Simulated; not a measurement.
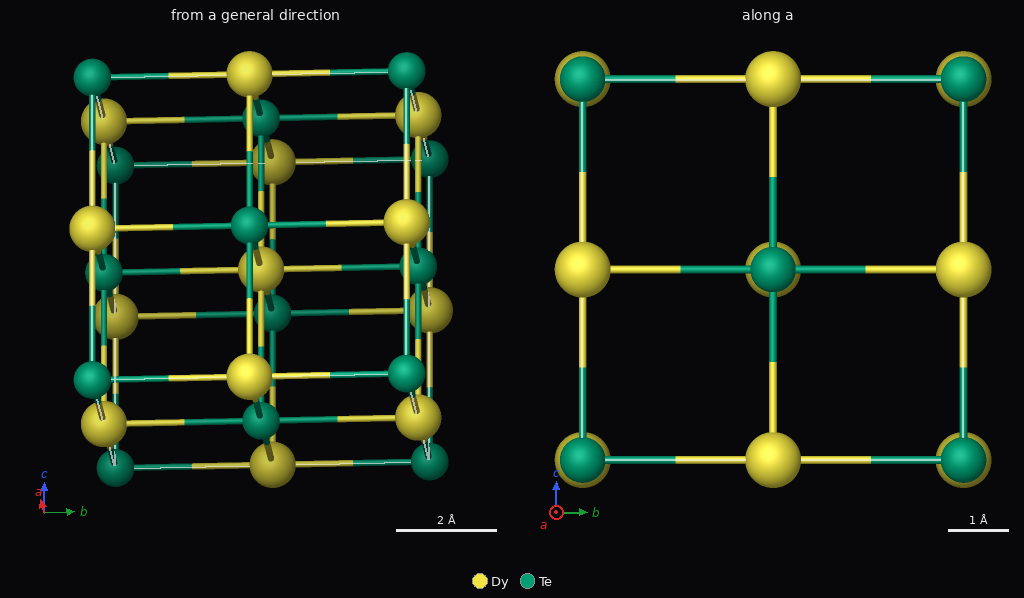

Ball-and-stick drawing of the structure, looking from a general direction and along the a axis. Atoms at the boundary of the conventional unit cell (the box) are drawn once for each face, edge or corner they touch.

Size of the cell: a = 6.353 Å, b = 6.353 Å, c = 6.353 Å, α = 90.00°, β = 90.00°, γ = 90.00°.

Question: Read off the composition.

Answer: DyTe. The cell holds 4 Dy, 4 Te, counting shared atoms by their share.

Question: What kind of lattice is this?

Answer: Face-centred cubic.

Question: Space group?

Answer: Fm-3m (No. 225), with Dy on 4b and Te on 4a.

Question: Which known structure type is this?

Answer: Rock salt (NaCl type).

Question: What is the coordination of Dy?

Answer: Six Te in an octahedral arrangement at about 3.2 Å.

Question: Is the bonded network molecular, chain-like, layered or three-dimensional?

Answer: The bonds build a three-dimensional framework.

It goes back to a structure type known for this compound. The cell was then strained or its atoms displaced on purpose. The program was used for an electronic-structure calculation on it.

Cost: the PBE single point behind this (2 atoms in its input) needed 5.7 min of wall time on 2 threads of Arm Neoverse N1, with a peak memory of 1.2 GiB. Launch command: `dft run input.yaml --threads 2 --pin off --max-ram 2662MiB --backend cpu --events-out ev --progress --plain --runs-dir out`. The host was shared, so the time is rough. The program was a development build.
